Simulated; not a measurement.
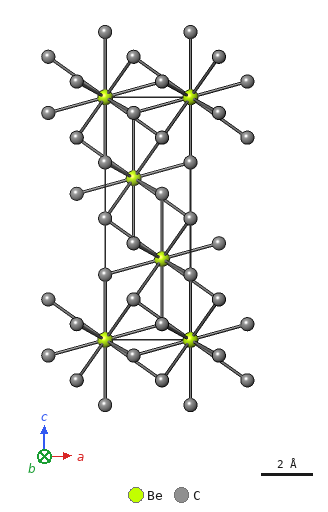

This is the input geometry for a relaxation of crystalline BeC₃ (a generated structure, set up in R-3m) (coarse preliminary run). A ball-and-stick model of the conventional cell (3 times the calculation's cell), seen along the b axis. Lengths and directions refer to the drawn axes.

Computed with DFT PBE, scalar-relativistic, plane waves, PAW.

The input:
```yaml
crystal:
  lattice:
    - [1.96130445, 1.13235965, 3.22105904]
    - [-1.96130445, 1.13235965, 3.22105904]
    - [0.0, -2.26471931, 3.22105904]
  atoms:
    - { symbol: Be, position: [0.0, 0.0, 0.0] }
    - { symbol: C, position: [0.5, 0.5, 0.5] }
    - { symbol: C, position: [0.73133414, 0.73133414, 0.73133414] }
    - { symbol: C, position: [0.26866586, 0.26866586, 0.26866586] }
basis:
  ecutwfc: 420
kpoints:
  mp_grid: { grid: [6, 6, 6] }
hamiltonian:
  xc: pbe
scf:
  occupations: { method: gaussian, width: 0.1 }
  lower_state_search: "off"
output:
  forces: true
  stress: true
  eigenvalues: true
relax:
  adjacent_minimum: "off"
  f_tol: 0.04
  max_steps: 70
  cell: { stress_tol: 0.4 }
```

Launched with:
```bash
dft run input.yaml --threads 1 --pin off --max-ram 2560MiB --backend cpu --events-out ev --progress --plain --runs-dir out
```

What does the optimiser find from here?

Answer. The largest moves relative to the cell, 0.062 Å, are those of C3 and C4. C4 goes along +c. Be stays in place. Cell: a = b 3.923 → 5.410 Å (+37.9 %), c 9.663 → 5.844 Å (−39.5 %). Volume +15.0 %. Near-neighbour distances that change, for instance: Be1–C3 2.596 → 1.632 Å, C2–C3 2.235 → 1.290 Å, Be1–C3 (another image) 2.349 → 3.139 Å, Be1–C2 2.779 → 3.272 Å. New near contacts form: C2–C3 (2.24 → 1.29 Å), C2–C4 (2.24 → 1.29 Å). The space group stays R-3m (No. 166). After 20 accepted moves (23 points after the start) the energy has fallen by 2272 meV per atom. Largest force component: 0.86 eV/Å at the start, 0.0031 eV/Å at the end. The pressure goes from −30.17 to 0.03 GPa. At 3 points the geometry stayed and the basis and grid were re-selected for the new cell (energy shift of 56.3 meV per atom at most each time).

History of the run:

```tsv
step	E − E(0), meV/atom	largest force component, eV/Å	pressure, GPa	volume, Å³/atom	note
0	0.00	0.8588	-30.17	10.730	
1	-269.29	0.8569	-24.40	9.277	
2	-461.57	1.3013	-14.48	8.105	
3	-641.43	2.6818	-6.17	7.516	
4	-1019.20	5.1819	2.51	7.133	
5	-1434.72	0.8073	32.51	6.878	
6	-1617.71	2.6020	27.37	7.468	
7	-1737.91	0.5988	-1.19	8.287	
8	-1885.74	1.2540	0.38	8.466	
9	-2014.56	2.5575	8.12	8.340	
10	-2108.40	1.0034	19.63	8.350	
11	-2159.00	0.2129	4.35	9.191	
12	-2167.71	0.0314	0.67	9.792	
13	-2167.70	0.0930	-0.21	9.813	
14	-2167.77	0.0163	-0.04	9.822	
15	-2224.10	0.0983	4.11	9.822	same geometry, new basis
16	-2246.83	0.0237	2.38	10.573	
17	-2256.63	0.2280	-0.34	11.402	
18	-2256.98	0.0439	0.01	11.660	
19	-2257.05	0.0008	0.01	11.639	
20	-2268.76	0.0108	1.08	11.639	same geometry, new basis
21	-2270.34	0.0130	0.36	12.113	
22	-2270.00	0.0056	-0.01	12.343	
23	-2272.03	0.0031	0.03	12.343	same geometry, new basis
```

The structure at the end:

```
Be C
1.0
     2.70489    1.56167    1.94801
    -2.70489    1.56167    1.94801
     0.00000   -3.12334    1.94801
Be C
1 3
Cartesian
  0.0000 3.1233 3.8960
  0.0000 0.0000 2.9220
  0.0000 0.0000 4.2123
  0.0000 0.0000 1.6317
```

After the run, drawn alike:

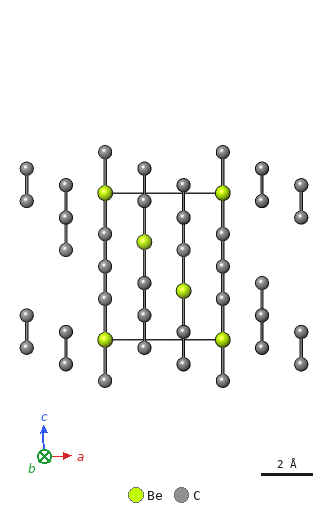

Cost: the PBE cell relaxation behind this (4 atoms in its input) needed 30 s (wall time) on one thread of Arm Neoverse V1, with a peak memory of 0.36 GiB. The host was shared, so the time is rough. The program was a development build.
